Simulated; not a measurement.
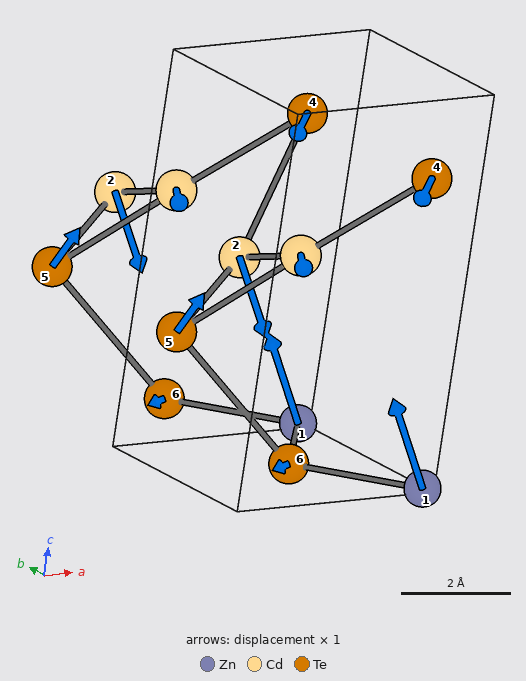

A relaxation of crystalline ZnCd2Te3 (built on the LaAl2Cu3-65 type type). The starting structure is drawn; blue arrows show the displacements (the part carried along by the change of the cell is left out), at their true length.

A ball-and-stick model of the cell of the calculation, reduced to other axes, repeated 1 × 2 × 1 with one cell outlined, seen slightly off an axis. Lengths and directions refer to the drawn axes.

Case: shaken.

All numbers below come from an electronic-structure code, DFT, PBEsol, plane waves, PAW.

Input file:
```yaml
crystal:
  lattice:
    - [2.8232420475, -8.1293992171, 0.0044746041]
    - [2.8966486276, 8.1542865148, -0.0053494387]
    - [-0.0006303764, -0.0023999765, 3.9631714574]
  atoms:
    - { symbol: Zn, position: [0.0013667513, 0.0111453654, -0.0533283725] }
    - { symbol: Cd, position: [0.5013668338, -0.0395602481, 0.4787621443] }
    - { symbol: Cd, position: [0.0199682555, 0.5493431447, 0.5081892879] }
    - { symbol: Te, position: [0.6030330606, 0.3378206005, -0.022349337] }
    - { symbol: Te, position: [0.3366347189, 0.6771762659, 0.015608956] }
    - { symbol: Te, position: [0.4688394319, 0.4821027515, 0.563341023] }
kpoints:
  mp_grid: { grid: [4, 4, 4] }
hamiltonian:
  xc: pbesol
scf:
  occupations: { method: fermi_dirac, width: 0.05 }
relax:
  f_tol: 0.01
  cell: {}
  max_steps: 120
output:
  write_density: true
  write_potential: true
  elf: true
  volumetric_format: npy
```

Run as
```bash
dft run input.yaml --threads 2 --pin off --max-ram 2211MiB --backend cpu --events-out ev --progress --plain --runs-dir out
```

**What happened in the run?**

The energy falls by 514 meV per atom in 46 accepted moves (51 points after the start). Largest force component: 4 eV/Å at the start, 0.005 eV/Å at the end. The pressure goes from 4.43 to −0.01 GPa. The line search rejected the trial steps at points 28, 41, 43 of the run, counted from 0. The SCF was repeated twice at an unchanged geometry on a basis and grid sized afresh for the cell, which shifted the energy by 0.5 meV per atom at most. The largest move relative to the cell is that of Zn1, 2.10 Å along [0 2 1]. Largest moves by element: Zn 2.10 Å, Cd 1.91 Å, Te 1.27 Å. The drawn cell changes as follows: a 3.963 → 4.269 Å (+7.7 %), b 5.720 → 5.259 Å (−8.1 %), c 8.606 → 8.252 Å (−4.1 %), α 108.9° → 99.7°, β 90.1° → 81.0°, γ 90.0° → 92.2°; the volume changes by −2.3 %. Among the contacts that change: Cd2–Cd3 2.614 → 4.596 Å, Zn1–Cd2 4.383 → 2.542 Å, Cd3–Te5 5.106 → 3.314 Å, Cd2–Te4 3.306 → 5.059 Å. New near contacts form, among them: Cd2–Te6 (3.94 → 2.96 Å), Cd3–Te5 (another periodic image) (5.11 → 3.31 Å), Zn1–Te5 (3.96 → 2.76 Å), Zn1–Te6 (3.63 → 2.70 Å). Near contacts open, among them: Cd2–Cd3 (2.61 → 4.60 Å), Cd3–Te5 (2.83 → 3.90 Å), Te4–Te6 (3.24 → 4.24 Å), Te5–Te6 (3.22 → 4.74 Å). Bond angles that change, for instance: Cd2–Te5–Cd3 59.6° → 106.7°, Cd2–Te5–Cd3 125.3° → 154.3°, Cd3–Te4–Te6 142.5° → 113.5°. The space group stays P1 (No. 1).

Limits of the set-up: the k-point mesh may be coarse for a cell with partly filled bands.

Run time: the PBEsol relaxation behind this (6 atoms in its input) took 21 min of wall time on 2 threads of Arm Neoverse V1, with a peak memory of 0.78 GiB. The host was shared, so the time is rough. The program was a development build.
